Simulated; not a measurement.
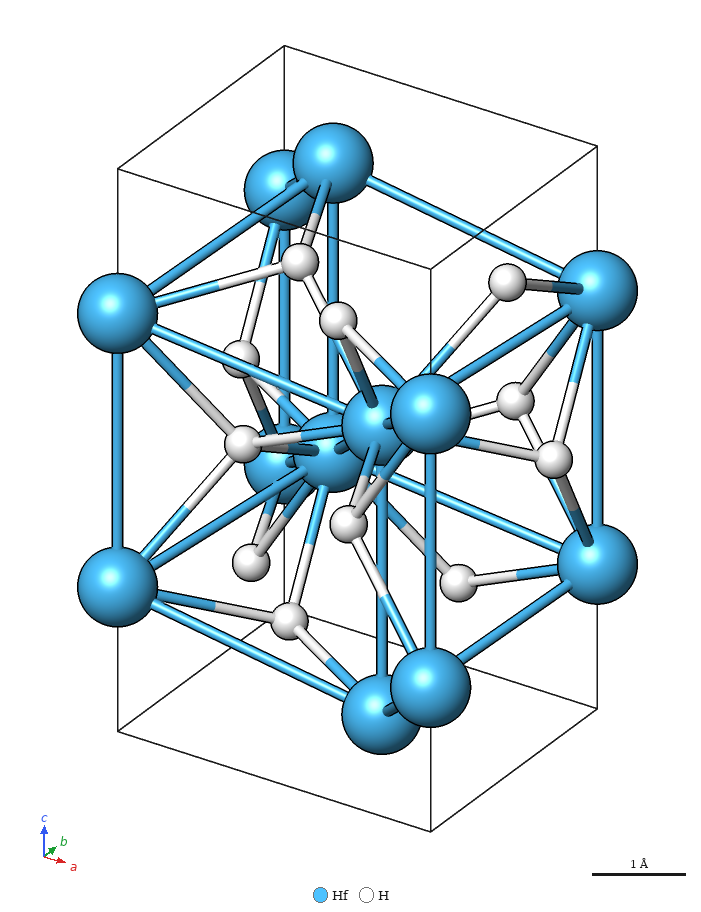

Ball-and-stick representation of a periodic structure, projected slightly off an axis. One conventional unit cell is outlined, and atoms on its boundary appear in each equivalent place. Cell: a = 5.27 Å, b = 5.27 Å, c = 6.32 Å, α = 90.00°, β = 90.00°, γ = 120.00°.

The structure comes from a structure type filled with these elements by a generator (whether the compound takes this form wasn't checked). Earlier steps of the study, as a rule a relaxation of our own, may have changed the cell and positions, so they can lie some per cent off the listed ones. A calculation with the program used it as input.

Describe the crystal.

The formula is Hf₂H₃. It is rhombohedral (trigonal R), space group R32 (No. 155). Atoms per cell: 15 (6 Hf, 9 H). Coordination numbers (contacts within bonding distance): Hf 14 and H 4. Some metal-metal contacts may not be counted.

Run with DFT PBE, scalar-relativistic, plane waves, PAW and these settings: a cutoff energy of 420 eV, k-points about 0.14 Å⁻¹ apart, Gaussian smearing of 0.1 eV, no spin polarisation.

Does it come out as a metal, or with a gap?

No gap: in this calculation bands cross the Fermi level.

Predict the Bader charges.

Hf +1.06 e; H -0.70 e.

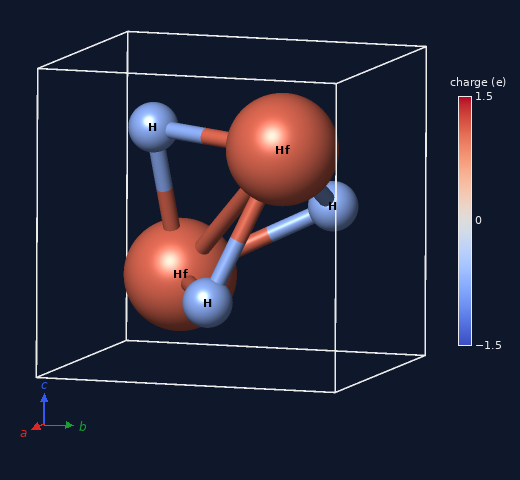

The atoms coloured by those charges. The run's cell of 5 atoms is drawn, so axes and origin can differ from the first picture.

Is the structure relaxed at this level of theory?

Yes. All forces vanish to within 0.01 eV/Å. The pressure is 0.0 GPa, close to zero.

Cost: the PBE single point behind this (5 atoms in its input) needed 4.4 min of wall time on one thread of Intel Xeon at 2.5 GHz (Skylake/Cascade Lake), with a peak memory of 0.69 GiB. The command was `dft run input.yaml --threads 1 --pin off --max-ram 2560MiB --backend cpu --events-out ev --progress --plain --runs-dir out`. The host was shared, so the time is rough. The program was a development build.
